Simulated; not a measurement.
System: Zr, space group Im-3m (No. 229).

Starting cell:
```
Zr
1.0
    -1.80506    1.80506    1.80506
     1.80506   -1.80506    1.80506
     1.80506    1.80506   -1.80506
Zr
1
Cartesian
  0.0000 0.0000 0.0000
```

Method: plane-wave DFT, scalar-relativistic PAW made under PBE with cores redone for the functional, no dispersion; the given relaxed cell is scaled uniformly, energy at zero smearing counts from the unscaled cell, pressure at the given Fermi-Dirac smearing is positive in compression. Level: RPBE, no spin polarisation.

wave cutoff 420 eV; smearing width 0.1 eV; k mesh 14×14×14.

V(given) is 23.53 Å³/atom; the printed pressures vanish at a volume slightly off the minimum of the energy fit, as a finite basis (Pulay stress) and smearing make them.

Predict the energy change per atom and pressure against V/V(given). The V/V(given) takes the values 0.88, 0.92, 0.96, 1.00, 1.04, 1.08, 1.12.

A third-order Birch–Murnaghan fit gives V0 = 23.40 Å³/atom, B0 = 83.1 GPa and B′ = 3.1. The energy change per atom is 95.06 meV at V/V(given) 0.88 and 81.50 meV at 1.12; the lowest computed point is at V/V(given) 1.00 (0.00 meV). The pressure falls from 12.75 GPa at V/V(given) 0.88 to −7.83 GPa at 1.12, and changes sign near 1.00.

| V/V(given) | energy change per atom (meV) | pressure (GPa) |
| --- | --- | --- |
| 0.88 | 95.06 | 12.75 |
| 0.92 | 37.84 | 7.73 |
| 0.96 | 7.56 | 3.51 |
| 1.00 | 0.00 | −0.06 |
| 1.04 | 11.69 | −3.08 |
| 1.08 | 39.69 | −5.65 |
| 1.12 | 81.50 | −7.83 |

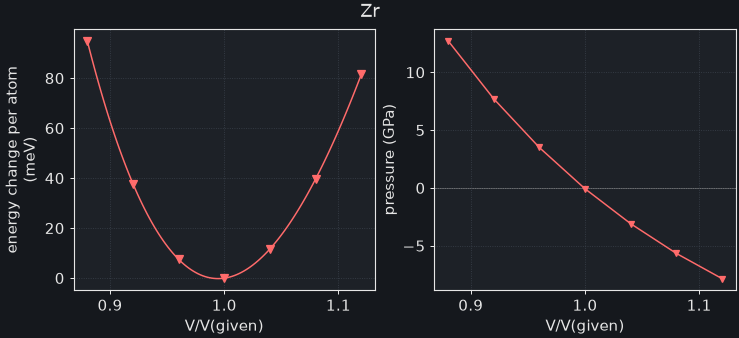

Time and hardware: 7 timed runs behind this (RPBE equation of state) needed 0.62 to 1.4 s of wall time each (median 1 s), on 2 threads of Intel Xeon 6975P-C (Granite Rapids). Launch command: `dft run input.yaml --threads 2 --pin off --max-ram 5120MiB --backend cpu --events-out ev --progress --plain --runs-dir out`. The hosts were shared, so the times are rough. The program was a development build.
